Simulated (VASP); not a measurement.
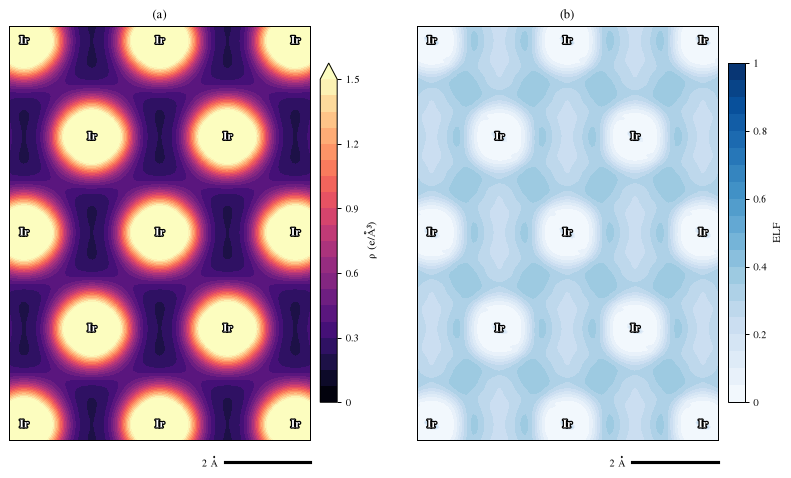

Figure 1: Ir. (a) valence electron density; (b) ELF on the (011̄) plane of the conventional cell.

Space group Im-3m; a generated structure, not necessarily the stable one; a base cell at its own volume; computed pressure about 2 GPa in this cell.

These are results of VASP, Kohn-Sham DFT of a periodic cell, BLYP, VASP PAW PBE potentials, recommended, not measurements.

The density is the valence pseudo-density of a PAW calculation; it isn't the true density close to the nuclei.

> Describe what can be read from this map.

- Atoms in the plane: Ir.
- Ir–Ir (2.74 Å): the density is about 0.4 e/Å³ at the midpoint; the ELF is about 0.40 at the midpoint.
- Between the atoms the lowest density in this plane is 0.22 e/Å³.

The BLYP single point behind this took 20 s of wall time on one MPI rank of AMD EPYC 7R13 (Zen 3). Launch command: `mpirun -np 1 vasp_std > vasp.out`. The host was shared with other jobs, which can slow a run.
